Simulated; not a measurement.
**Run report: TiO$_{2}$, geometry relaxation (part 1 of 2)**

TiO$_{2}$ (P-3m1, 6 atoms in the cell), computed with DFT, r2SCAN+rVV10, plane waves, PAW, no spin polarisation.

The structure was built on a prototype by a generator. The geometry comes from this level: PBEsol. Figures and captions count atoms from 1; the log counts them from 0 in places.

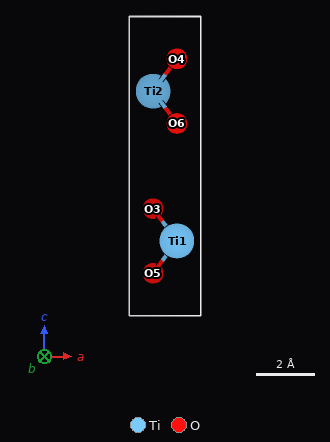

*The starting structure (ball-and-stick view of the cell of the calculation, along the b axis; atoms are numbered from 1 in the order of the input).*

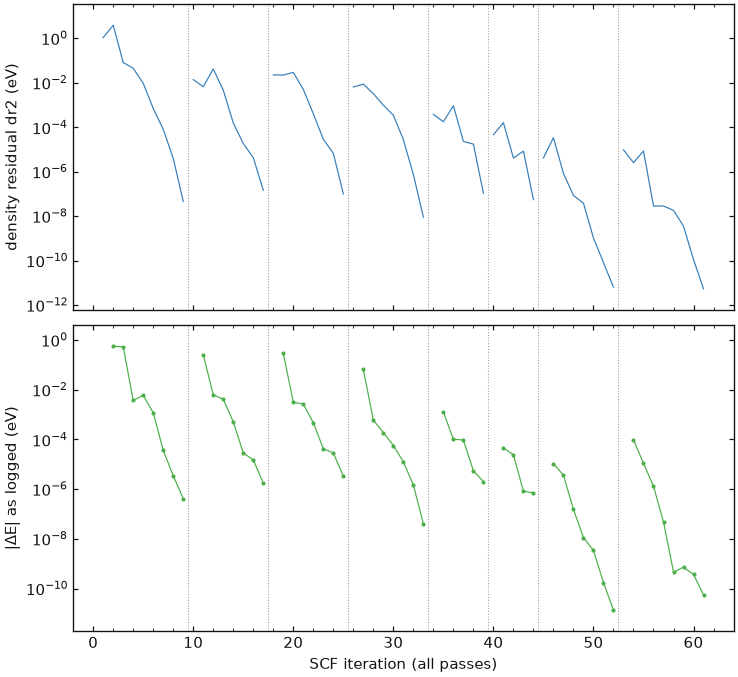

*Convergence of the self-consistent field: density residual dr2 and size of the energy change against the SCF iteration. The dotted lines part the SCF passes of the relaxation: geometry steps, rejected trials and re-solves on a re-selected basis.*

The 8 passes take 5 to 9 iterations each, 61 in all.

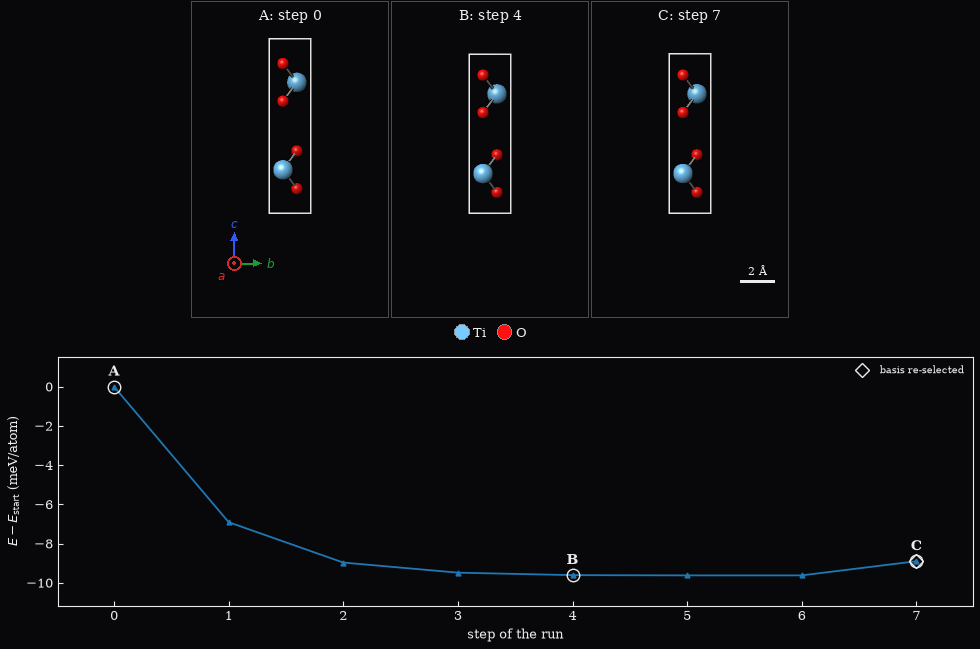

*Frames of the relaxation (ball-and-stick view of the cell of the calculation, along the a axis) above the curves, on which the letters mark them (the first geometry is step 0 here and step 1 in the log).*

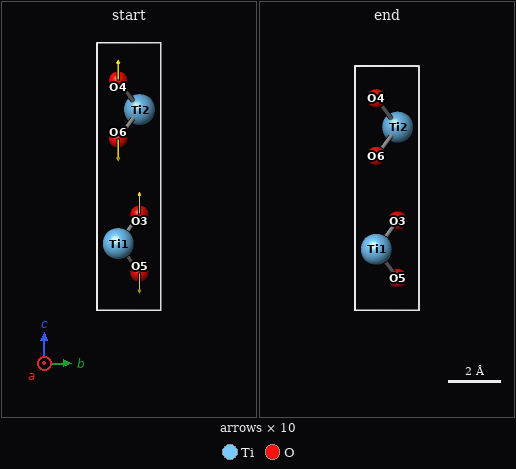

*Before (left) and after (right) the relaxation, at one scale (ball-and-stick view of the cell of the calculation, along the a axis). The yellow arrows give the displacements (without the part carried along by the change of the cell), magnified 10 times.*

The largest moves relative to the cell, 0.097 Å, are those of O3 and O6. By element the largest moves are O 0.097 Å, Ti 0.004 Å. Cell: a = b 2.851 → 2.863 Å (+0.4 %), c 10.362 → 9.462 Å (−8.7 %). Volume −8.0 %. Distances before and after: Ti1–Ti1 2.851 → 2.863 Å. The space group (tolerance 0.01 Å) goes from P-3m1 (No. 164) to P6_3/mmc (No. 194). Over 6 geometry steps the energy falls by 9.6 meV per atom. Largest force component: 0.012 eV/Å at the start, 0.0019 eV/Å at the end. Pressure: 0.29 GPa at the start and 0.03 GPa at the end. A last SCF at the same geometry on a re-selected plane-wave basis shifts the energy by +0.7 meV per atom. (Atoms are counted from 1 in the order of the input.)

These pictures come from the run below.

### Input file
```yaml
crystal:
  lattice:
    - [2.8514859235, -3.6e-09, 0.0]
    - [-1.4257429586, 2.4694592501, 0.0]
    - [0.0, 0.0, 10.3615647554]
  atoms:
    - { symbol: Ti, position: [0.6666666667, 0.3333333333, 0.2496698332] }
    - { symbol: Ti, position: [0.3333333333, 0.6666666667, 0.7503301668] }
    - { symbol: O, position: [0.3333333333, 0.6666666667, 0.3576542843] }
    - { symbol: O, position: [0.6666666667, 0.3333333333, 0.8583139557] }
    - { symbol: O, position: [0.3333333333, 0.6666666667, 0.1416860443] }
    - { symbol: O, position: [0.6666666667, 0.3333333333, 0.6423457157] }
kpoints:
  mp_grid: { grid: [12, 12, 2] }
hamiltonian:
  xc: r2scan
  dispersion: rvv10
scf:
  occupations: { method: fermi_dirac, width: 0.03 }
relax:
  f_tol: 0.01
  cell: {}
  max_steps: 120
```

Command:
```bash
dft run input.yaml --threads 2 --pin off --max-ram 2211MiB --backend cpu --events-out ev --progress --plain --runs-dir out
```

### Output
```
Engine: dft, aarch64-unknown-linux-gnu
Pseudopotentials: kind: paw
Pseudopotential: Ti, paw, valence charge 12, recommended cutoff 500 eV (meta_gga), Ti.paw
Pseudopotential: O, paw, valence charge 6, recommended cutoff 500 eV (meta_gga), O.paw
Functional definition: r2SCAN+rVV10
  parameter k0 = 0.174
  parameter k1 = 0.065
  parameter a1 = 4.9479
  exchange = r2scan_x(k0 = k0, k1 = k1, a1 = a1)
  correlation = r2scan_c + rvv10(11.95, 0.0093)
Crystal: 6 atoms, lattice volume = 72.962 Å³
Basis set: ecut = 500 eV, 1849 PW (Γ), exchange–correlation on 96×96×360 points (64 copies of the dense FFT grid, shifted against one another)
Bands: 30, of which v1, the nominal top of the filled ones, is band 24 counted from 1 (23 counted from 0)
Symmetry: 12 space group operations
Space group: P-3m1 (ITA 164), of the structure as read, at distance tolerance 4.2e-5 Å
k-points: 38 of 288
Non-local potential: Ti, projectors of the file, l = 0: 3, l = 1: 2, l = 2: 3, l = 3: 1
Non-local potential: O, projectors of the file, l = 0: 2, l = 1: 2, l = 2: 1
PAW form: soft (Blöchl's): semilocal exchange-correlation on the pseudo side does not see the compensation charge
rVV10 density: all electrons in the spheres
PAW frozen core: Ti, regenerated for the run's functional (the file was generated under x = pbe(κ = 0.804, μ = 0.2195149727645171), c = pbe(β = 0.06672455060314922))
PAW frozen core: O, regenerated for the run's functional (the file was generated under x = pbe(κ = 0.804, μ = 0.2195149727645171), c = pbe(β = 0.06672455060314922))
PAW one-centre angular grid: Ti, 590 points (default); XC on 160 Gauss nodes
PAW one-centre angular grid: O, 302 points (default); XC on 160 Gauss nodes
Initial density: superposition of atomic densities (neutral atoms: chi_scale 0, normalization atom), corrected by the library's trained network
Initial wavefunctions: pseudopotential atomic-orbital guess
Functional: x = r2scan, c = r2scan + rvv10(b = 11.95, C = 0.0093); τ floored in thin density (d = 2e-4 eV/Å³)
SCF iter   1: F=—  HF=-7286.033706 eV  |F-HF|=—  |Δ(HF+E_count)|=         —  Δρ=3.28e-2  dr2=1.07e0  dr2_τ=4.00e-1  ethr=1.77e-3  ⟨swp⟩=6.2  Hψ=4992  notcnv=0
preconditioner: auto → none  [insulator: Δε(μ)=1.796 eV  Ē_g=10.636 eV  σ=0.030 eV  W_gap=1.00  n_scr=14 (ndim 8)  ℏωp=24.6 eV  f_vac=0.185  D(μ)=0.00/eV (n_scr^D=0)  ε∞_Penn≈6.3]
SCF iter   2: F=—  HF=-7286.590395 eV  |F-HF|=—  |Δ(HF+E_count)|=   5.57e-1  Δρ=6.66e-2  dr2=3.88e0  dr2_τ=3.00e-1  ethr=1.77e-3  ⟨swp⟩=3.0  Hψ=2534  notcnv=0  defer=72  recentre
SCF iter   3: F=—  HF=-7286.056988 eV  |F-HF|=—  |Δ(HF+E_count)|=   5.33e-1  Δρ=1.10e-2  dr2=8.10e-2  dr2_τ=2.16e-3  ethr=1.77e-3  ⟨swp⟩=3.1  Hψ=1967  notcnv=0  defer=72
SCF iter   4: F=—  HF=-7286.053305 eV  |F-HF|=—  |Δ(HF+E_count)|=   3.68e-3  Δρ=6.21e-3  dr2=4.45e-2  dr2_τ=1.55e-3  ethr=1.69e-4  ⟨swp⟩=3.4  Hψ=2085  notcnv=0  defer=28
automatic band count: iteration 4 solves 29 bands in place of 30: the levels show a gap, and the empty bands left out lie too high to hold charge; the band table lists the bands solved (type scf.n_extra_bands for more)
SCF iter   5: F=—  HF=-7286.047359 eV  |F-HF|=—  |Δ(HF+E_count)|=   5.95e-3  Δρ=2.64e-3  dr2=9.40e-3  dr2_τ=2.01e-4  ethr=9.27e-5  ⟨swp⟩=2.4  Hψ=1680  notcnv=0  defer=28
SCF iter   6: F=—  HF=-7286.046176 eV  |F-HF|=—  |Δ(HF+E_count)|=   1.18e-3  Δρ=7.43e-4  dr2=6.95e-4  dr2_τ=4.92e-5  ethr=1.96e-5  ⟨swp⟩=2.3  Hψ=1685  notcnv=0  defer=28
SCF iter   7: F=—  HF=-7286.046140 eV  |F-HF|=—  |Δ(HF+E_count)|=   3.63e-5  Δρ=2.86e-4  dr2=8.04e-5  dr2_τ=1.80e-6  ethr=1.45e-6  ⟨swp⟩=2.1  Hψ=1363  notcnv=0  defer=28
SCF iter   8: F=—  HF=-7286.046136 eV  |F-HF|=—  |Δ(HF+E_count)|=   3.45e-6  Δρ=6.20e-5  dr2=3.94e-6  dr2_τ=6.59e-8  ethr=1.67e-7  ⟨swp⟩=2.1  Hψ=1519  notcnv=0  defer=28
SCF iter   9: F=-7286.046136 eV  HF=-7286.046136 eV  |F-HF|=1.03e-8  |Δ(HF+E_count)|=   4.18e-7  Δρ=1.16e-5  dr2=4.58e-8  dr2_τ=9.16e-9  ethr=2.08e-10  ⟨swp⟩=3.9  Hψ=5021  notcnv=0
SCF 1 converged in 9 iterations: F = -7286.046136 eV  dr2 = 4.58e-8
  greatest PAW one-centre occupation: 1.000 electrons in one spin orbital (limit 2), on the Ti atom at site 1 (counted from 0), in its partial waves of l = 1
relax step   1: F+E_penalty+E_count = -7286.04613594 eV  Δ(F+E_penalty+E_count) = +0.000e0 eV  max|allowed force component| = 1.249e-2 eV/Å  Δτ_max = 0.0000 Å  P = +0.290 GPa  Ω = 72.962 Å³  (9 SCF iters, dr2 threshold 1.00e-7 eV, accepted)
Crystal: 6 atoms, lattice volume = 69.797 Å³
Basis set: ecut = 500 eV, 1751 PW (Γ), exchange–correlation on 96×96×360 points (64 copies of the dense FFT grid, shifted against one another)
rVV10 density: all electrons in the spheres
Initial density: handed on by an earlier stage of this run
Initial wavefunctions: those handed on with the density
iter 1 solved again at ethr=2.95e-5 eV; its pass at ethr=3.10e-3 eV (dr2=1.42e-2 eV) is discarded
SCF iter   1: F=—  HF=-7286.343204 eV  |F-HF|=—  |Δ(HF+E_count)|=         —  Δρ=8.50e-3  dr2=1.38e-2  dr2_τ=5.00e-1  ethr=2.95e-5  ⟨swp⟩=2.1  Hψ=7342  notcnv=0
automatic band count: iteration 1 solves 29 bands in place of 30: the levels show a gap, and the empty bands left out lie too high to hold charge; the band table lists the bands solved (type scf.n_extra_bands for more)
preconditioner: auto → none  [insulator: Δε(μ)=1.014 eV  Ē_g=9.930 eV  σ=0.030 eV  W_gap=1.00  n_scr=14 (ndim 8)  ℏωp=25.1 eV  f_vac=0.114  D(μ)=0.00/eV (n_scr^D=0)  ε∞_Penn≈7.4]
SCF iter   2: F=—  HF=-7286.086044 eV  |F-HF|=—  |Δ(HF+E_count)|=   2.57e-1  Δρ=4.94e-3  dr2=6.62e-3  dr2_τ=9.56e-4  ethr=2.88e-5  ⟨swp⟩=2.9  Hψ=2250  notcnv=0
SCF iter   3: F=—  HF=-7286.092246 eV  |F-HF|=—  |Δ(HF+E_count)|=   6.20e-3  Δρ=5.51e-3  dr2=4.13e-2  dr2_τ=1.68e-3  ethr=1.38e-5  ⟨swp⟩=4.1  Hψ=2488  notcnv=0  defer=1  recentre
SCF iter   4: F=—  HF=-7286.088105 eV  |F-HF|=—  |Δ(HF+E_count)|=   4.14e-3  Δρ=1.73e-3  dr2=4.63e-3  dr2_τ=2.29e-4  ethr=1.38e-5  ⟨swp⟩=3.0  Hψ=1950  notcnv=0  defer=2
SCF iter   5: F=—  HF=-7286.087595 eV  |F-HF|=—  |Δ(HF+E_count)|=   5.10e-4  Δρ=5.80e-4  dr2=1.54e-4  dr2_τ=1.90e-5  ethr=9.65e-6  ⟨swp⟩=1.9  Hψ=1499  notcnv=0  defer=3
SCF iter   6: F=—  HF=-7286.087566 eV  |F-HF|=—  |Δ(HF+E_count)|=   2.85e-5  Δρ=2.52e-4  dr2=1.85e-5  dr2_τ=4.71e-6  ethr=3.20e-7  ⟨swp⟩=2.0  Hψ=1687  notcnv=0  defer=3
SCF iter   7: F=—  HF=-7286.087581 eV  |F-HF|=—  |Δ(HF+E_count)|=   1.50e-5  Δρ=8.62e-5  dr2=4.27e-6  dr2_τ=4.76e-7  ethr=3.86e-8  ⟨swp⟩=2.1  Hψ=1752  notcnv=0  defer=3
SCF iter   8: F=-7286.087583 eV  HF=-7286.087583 eV  |F-HF|=3.09e-8  |Δ(HF+E_count)|=   1.77e-6  Δρ=1.79e-5  dr2=1.47e-7  dr2_τ=2.23e-8  ethr=1.25e-9  ⟨swp⟩=3.0  Hψ=4492  notcnv=0
SCF 2 converged in 8 iterations: F = -7286.087583 eV  dr2 = 1.47e-7
relax step   2: F+E_penalty+E_count = -7286.08758313 eV  Δ(F+E_penalty+E_count) = -4.145e-2 eV  max|allowed force component| = 1.652e-1 eV/Å  Δτ_max = 0.0535 Å  P = +0.185 GPa  Ω = 69.797 Å³  energy of the carried Pulay correction = +1.906e-3 eV  (8 SCF iters, dr2 threshold 6.00e-7 eV, accepted)
Crystal: 6 atoms, lattice volume = 65.862 Å³
Basis set: ecut = 500 eV, 1655 PW (Γ), exchange–correlation on 96×96×360 points (64 copies of the dense FFT grid, shifted against one another)
rVV10 density: all electrons in the spheres
iter 1 solved again at ethr=5.02e-5 eV; its pass at ethr=3.10e-3 eV (dr2=2.41e-2 eV) is discarded
SCF iter   1: F=—  HF=-7286.387912 eV  |F-HF|=—  |Δ(HF+E_count)|=         —  Δρ=1.02e-2  dr2=2.26e-2  dr2_τ=7.54e-1  ethr=5.02e-5  ⟨swp⟩=2.1  Hψ=7043  notcnv=0
automatic band count: iteration 1 solves 29 bands in place of 30: the levels show a gap, and the empty bands left out lie too high to hold charge; the band table lists the bands solved (type scf.n_extra_bands for more)
preconditioner: auto → none  [insulator: Δε(μ)=0.737 eV  Ē_g=9.929 eV  σ=0.030 eV  W_gap=1.00  n_scr=12 (ndim 8)  ℏωp=25.9 eV  f_vac=0.045  D(μ)=0.00/eV (n_scr^D=0)  ε∞_Penn≈7.8]
SCF iter   2: F=—  HF=-7286.099892 eV  |F-HF|=—  |Δ(HF+E_count)|=   2.88e-1  Δρ=6.90e-3  dr2=2.21e-2  dr2_τ=1.62e-3  ethr=4.71e-5  ⟨swp⟩=3.4  Hψ=2470  notcnv=0  defer=1
SCF iter   3: F=—  HF=-7286.103064 eV  |F-HF|=—  |Δ(HF+E_count)|=   3.17e-3  Δρ=6.67e-3  dr2=2.91e-2  dr2_τ=2.66e-3  ethr=4.60e-5  ⟨swp⟩=2.8  Hψ=1980  notcnv=0  defer=2
SCF iter   4: F=—  HF=-7286.100407 eV  |F-HF|=—  |Δ(HF+E_count)|=   2.66e-3  Δρ=1.91e-3  dr2=5.00e-3  dr2_τ=2.46e-4  ethr=4.60e-5  ⟨swp⟩=2.8  Hψ=1812  notcnv=0  defer=1
SCF iter   5: F=—  HF=-7286.099942 eV  |F-HF|=—  |Δ(HF+E_count)|=   4.65e-4  Δρ=8.88e-4  dr2=4.01e-4  dr2_τ=3.67e-5  ethr=1.04e-5  ⟨swp⟩=2.0  Hψ=1456  notcnv=0  defer=2
SCF iter   6: F=—  HF=-7286.099900 eV  |F-HF|=—  |Δ(HF+E_count)|=   4.20e-5  Δρ=3.61e-4  dr2=2.88e-5  dr2_τ=8.79e-6  ethr=8.35e-7  ⟨swp⟩=2.0  Hψ=1568  notcnv=0  defer=2
SCF iter   7: F=—  HF=-7286.099928 eV  |F-HF|=—  |Δ(HF+E_count)|=   2.85e-5  Δρ=1.29e-4  dr2=6.69e-6  dr2_τ=8.15e-7  ethr=5.99e-8  ⟨swp⟩=2.3  Hψ=1752  notcnv=0  defer=2
SCF iter   8: F=-7286.099931 eV  HF=-7286.099931 eV  |F-HF|=1.68e-8  |Δ(HF+E_count)|=   3.32e-6  Δρ=1.59e-5  dr2=9.93e-8  dr2_τ=1.89e-8  ethr=1.25e-9  ⟨swp⟩=3.0  Hψ=4782  notcnv=0
SCF 3 converged in 8 iterations: F = -7286.099931 eV  dr2 = 9.93e-8
relax step   3: F+E_penalty+E_count = -7286.09993146 eV  Δ(F+E_penalty+E_count) = -1.235e-2 eV  max|allowed force component| = 4.744e-2 eV/Å  Δτ_max = 0.0702 Å  P = +1.377 GPa  Ω = 65.862 Å³  energy of the carried Pulay correction = +4.398e-3 eV  (8 SCF iters, dr2 threshold 6.00e-7 eV, accepted)
Crystal: 6 atoms, lattice volume = 67.571 Å³
Basis set: ecut = 500 eV, 1715 PW (Γ), exchange–correlation on 96×96×360 points (64 copies of the dense FFT grid, shifted against one another)
rVV10 density: all electrons in the spheres
iter 1 solved again at ethr=1.35e-5 eV; its pass at ethr=3.10e-3 eV (dr2=6.48e-3 eV) is discarded
SCF iter   1: F=—  HF=-7286.038817 eV  |F-HF|=—  |Δ(HF+E_count)|=         —  Δρ=3.88e-3  dr2=6.46e-3  dr2_τ=8.74e-2  ethr=1.35e-5  ⟨swp⟩=2.1  Hψ=7056  notcnv=0
automatic band count: iteration 1 solves 29 bands in place of 30: the levels show a gap, and the empty bands left out lie too high to hold charge; the band table lists the bands solved (type scf.n_extra_bands for more)
preconditioner: auto → none  [insulator: Δε(μ)=0.894 eV  Ē_g=9.894 eV  σ=0.030 eV  W_gap=1.00  n_scr=12 (ndim 8)  ℏωp=25.6 eV  f_vac=0.093  D(μ)=0.00/eV (n_scr^D=0)  ε∞_Penn≈7.7]
SCF iter   2: F=—  HF=-7286.103868 eV  |F-HF|=—  |Δ(HF+E_count)|=   6.51e-2  Δρ=3.37e-3  dr2=8.60e-3  dr2_τ=4.79e-4  ethr=1.35e-5  ⟨swp⟩=2.8  Hψ=2390  notcnv=0
SCF iter   3: F=—  HF=-7286.103273 eV  |F-HF|=—  |Δ(HF+E_count)|=   5.95e-4  Δρ=2.28e-3  dr2=3.21e-3  dr2_τ=3.90e-4  ethr=1.35e-5  ⟨swp⟩=2.2  Hψ=1784  notcnv=0  defer=1
SCF iter   4: F=—  HF=-7286.103085 eV  |F-HF|=—  |Δ(HF+E_count)|=   1.88e-4  Δρ=1.22e-3  dr2=9.77e-4  dr2_τ=5.31e-5  ethr=6.69e-6  ⟨swp⟩=2.1  Hψ=1428  notcnv=0
SCF iter   5: F=—  HF=-7286.103028 eV  |F-HF|=—  |Δ(HF+E_count)|=   5.68e-5  Δρ=6.64e-4  dr2=3.45e-4  dr2_τ=2.57e-5  ethr=2.04e-6  ⟨swp⟩=2.0  Hψ=1518  notcnv=0
SCF iter   6: F=—  HF=-7286.103016 eV  |F-HF|=—  |Δ(HF+E_count)|=   1.26e-5  Δρ=2.13e-4  dr2=2.76e-5  dr2_τ=1.21e-6  ethr=7.18e-7  ⟨swp⟩=1.8  Hψ=1232  notcnv=0
SCF iter   7: F=—  HF=-7286.103017 eV  |F-HF|=—  |Δ(HF+E_count)|=   1.46e-6  Δρ=3.32e-5  dr2=7.37e-7  dr2_τ=4.20e-8  ethr=5.76e-8  ⟨swp⟩=2.0  Hψ=1374  notcnv=0
SCF iter   8: F=-7286.103017 eV  HF=-7286.103017 eV  |F-HF|=6.25e-9  |Δ(HF+E_count)|=   4.08e-8  Δρ=6.13e-6  dr2=9.04e-9  dr2_τ=1.87e-9  ethr=1.25e-9  ⟨swp⟩=4.8  Hψ=3788  notcnv=0
SCF 4 converged in 8 iterations: F = -7286.103017 eV  dr2 = 9.04e-9
relax step   4: F+E_penalty+E_count = -7286.10301729 eV  Δ(F+E_penalty+E_count) = -3.086e-3 eV  max|allowed force component| = 5.616e-2 eV/Å  Δτ_max = 0.0230 Å  P = -0.630 GPa  Ω = 67.571 Å³  energy of the carried Pulay correction = +3.298e-3 eV  (8 SCF iters, dr2 threshold 6.00e-7 eV, accepted)
Crystal: 6 atoms, lattice volume = 67.142 Å³
Basis set: ecut = 500 eV, 1679 PW (Γ), exchange–correlation on 96×96×360 points (64 copies of the dense FFT grid, shifted against one another)
rVV10 density: all electrons in the spheres
iter 1 solved again at ethr=7.38e-7 eV; its pass at ethr=3.10e-3 eV (dr2=3.54e-4 eV) is discarded
```

Timing: the r2SCAN+rVV10 relaxation behind this (6 atoms in its input) took 61 s of wall time on 2 threads of Arm Neoverse V1, with a peak memory of 0.65 GiB. The host was shared with other jobs. The program was a development build.
